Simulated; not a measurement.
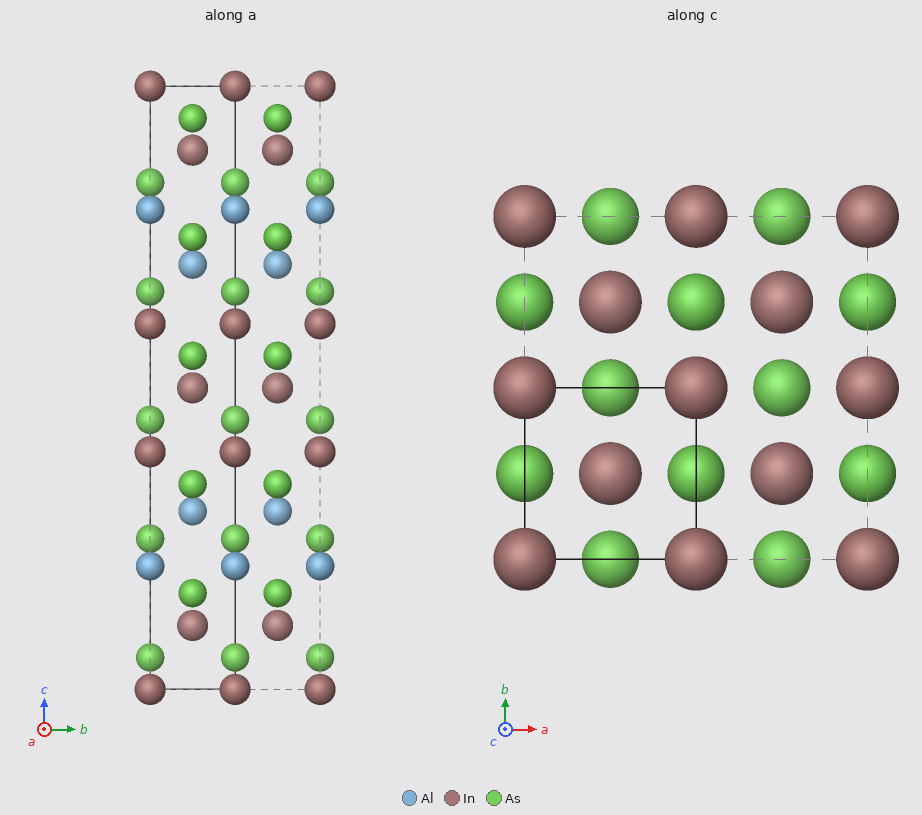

This spheres-only model is shown along the a axis and along the c axis. Solid lines give the conventional unit cell, repeated here 2×2×1 times.

Al2In3As5, space group I-4m2 (No. 119), a = 4.24 Å, b = 4.24 Å, c = 30.07 Å, α = 90.00°, β = 90.00°, γ = 90.00°.

Setup: DFT PBE, scalar-relativistic, plane waves, PAW; plane waves up to 420 eV, k-points about 0.17 Å⁻¹ apart, Gaussian smearing of 0.01 eV, no spin polarisation.

### What is the electronic character?

A semiconductor at this level, with a gap of 0.19 eV on the k-mesh (the true edges may lie between mesh points, so the gap can be somewhat smaller).

The starting point was a structure type filled with these elements by a generator (whether the compound takes this form wasn't checked). Atoms and cell were optimised with DFT PBE, scalar-relativistic, plane waves, PAW.

Timing: the PBE cell relaxation behind this (10 atoms in its input) took 3.3 min (wall time) on 4 threads of Arm Neoverse V2, with a peak memory of 2.2 GiB. The host was shared with other jobs. The program was a development build.
